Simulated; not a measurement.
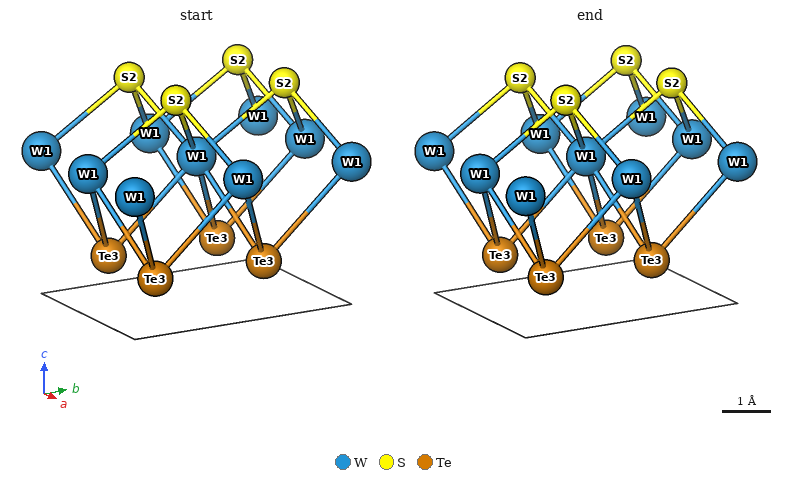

The structure of a slab of composition TeWS before (left) and after (right) a relaxation, at one scale.

The picture is a ball-and-stick view of the 2 × 2 repeat of the cell, outlined in the plane, without the vacuum, seen slightly off an axis.

Method: DFT, LDA, plane waves, PAW.

The input:
```yaml
crystal:
  lattice:
    - [3.3268840354, 0.0, 0.0]
    - [-1.6634420177, 2.8811660901, 0.0]
    - [0.0, 0.0, 30.747860104]
  atoms:
    - { symbol: W, position: [0.0, 0.0, 0.2985666927] }
    - { symbol: S, position: [0.3333333333, 0.6666666667, 0.3464373147] }
    - { symbol: Te, position: [0.6666666667, 0.3333333333, 0.2331058809] }
  periodic: [true, true, false]
kpoints:
  mp_grid: { grid: [12, 12, 1] }
hamiltonian:
  xc: lda
scf:
  occupations: { method: fermi_dirac, width: 0.02 }
relax:
  f_tol: 0.005
  cell: {}
```

Q: Summarise the run.

A: The energy falls by 68.9 meV per cell of the calculation in 3 accepted moves (5 points after the start). Largest force component: 0.69 eV/Å at the start, 0.0036 eV/Å at the end. The line search rejected the trial step at point 1 of the run, counted from 0. At 1 point the geometry stayed and the basis and grid were re-selected for the new cell (energy shift of 0.6 meV per cell of the calculation at most each time). Te3 moves most relative to the cell and the layer's centre: 0.013 Å along the normal (+c). By element the largest moves are Te 0.013 Å, S 0.008 Å, W 0.005 Å. In the plane the drawn cell goes a 6.654 → 6.503 Å (−2.3 %), b 6.654 → 6.503 Å (−2.3 %). Among the contacts that change: W1–Te3 2.782 → 2.739 Å, W1–S2 2.420 → 2.384 Å.
